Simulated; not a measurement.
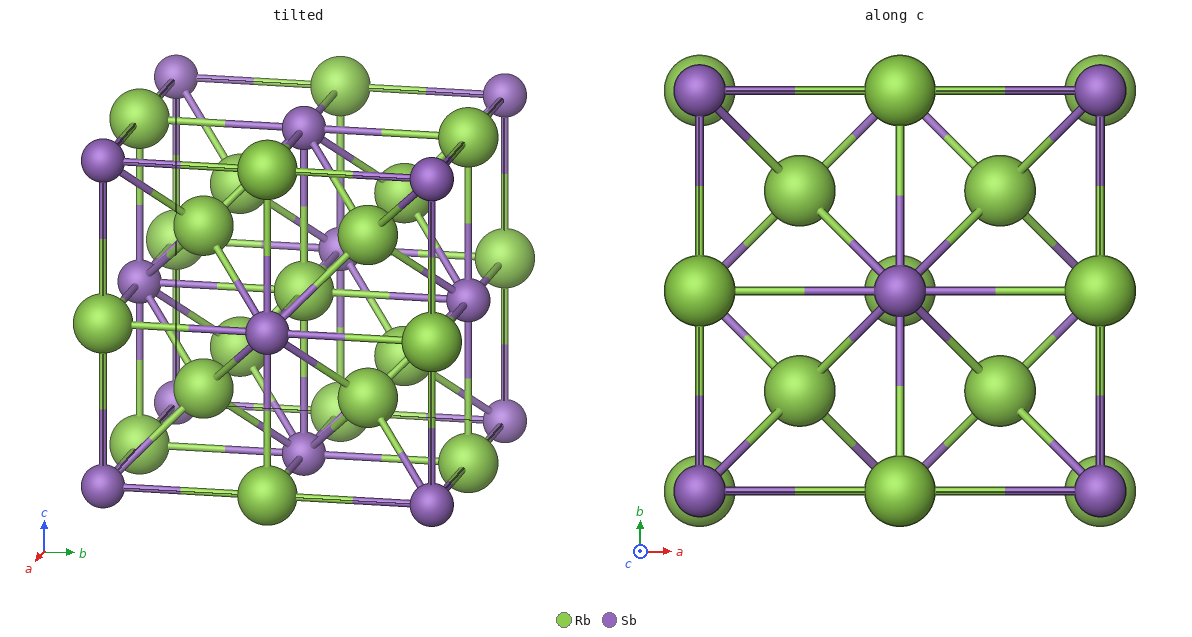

The figure gives a ball-and-stick picture of the atoms, viewed slightly off an axis and along the c axis. The frame is the conventional unit cell; atoms at its boundary are shown with their periodic copies.

Rb3Sb, D0₃ (BiF₃ or Fe₃Al type), space group Fm-3m (No. 225), a = 8.836 Å, b = 8.836 Å, c = 8.836 Å, α = 90.00°, β = 90.00°, γ = 90.00°. Source of the structure: a structure type filled with these elements by a generator (whether the compound takes this form wasn't checked). Earlier steps of the study may have refined or changed the cell and positions. An electronic-structure calculation with the program was run on it.

This one geometry was computed with an electronic-structure code (DFT, plane waves, PAW) at six levels of theory: r2SCAN, dielectric-dependent PBE0 (fraction 1/eps_inf of PBE), PBE0, HSE06, PBE with spin-orbit coupling and PBE. It was relaxed beforehand with r2SCAN.

> How does the band gap change with the level of theory?

PBE with spin-orbit coupling: a gap of 0.41 eV, indirect; PBE: a gap of 0.53 eV, indirect; r2SCAN: a gap of 1.05 eV, indirect; HSE06: a gap of 1.11 eV, indirect; dielectric-dependent PBE0 (fraction 1/eps_inf of PBE): a gap of 1.14 eV, indirect; PBE0: a gap of 1.70 eV, indirect.

> Collect the results in a table.

| level | cutoff (eV) | k-mesh of the run's cell | gap (eV) | pressure (GPa) |
| --- | --- | --- | --- | --- |
| r2SCAN | 500 | 6×6×6 | 1.05 | 0.0 |
| dielectric-dependent PBE0 (fraction 1/eps_inf of PBE) | 420 | 4×4×4 | 1.14 | 0.3 |
| PBE0 | 420 | 4×4×4 | 1.70 | 0.1 |
| HSE06 | 420 | 4×4×4 | 1.11 | 0.2 |
| PBE with spin-orbit coupling | 420 | 6×6×6 | 0.41 | 0.5 |
| PBE | 420 | 6×6×6 | 0.53 | 0.5 |

Gaps are taken on the k-mesh, the band path or extra points of each run.

Run times: 6 timed runs behind this (inputs of 4 atoms) took 4.9 s to 2.8 min of wall time each (median 68 s), on 2 threads of Arm Neoverse V1. For example: PBE band structure, 4.9 s; r2SCAN single point, 6.4 s; HSE06 single point, 1.9 min; PBE0 single point, 1.9 min. Launch command: `dft run input.yaml --threads 2 --pin off --max-ram 2211MiB --backend cpu --events-out ev --progress --plain --runs-dir out`. Each time covers all that its run computed. The hosts were shared, so the times are rough. The program was a development build.
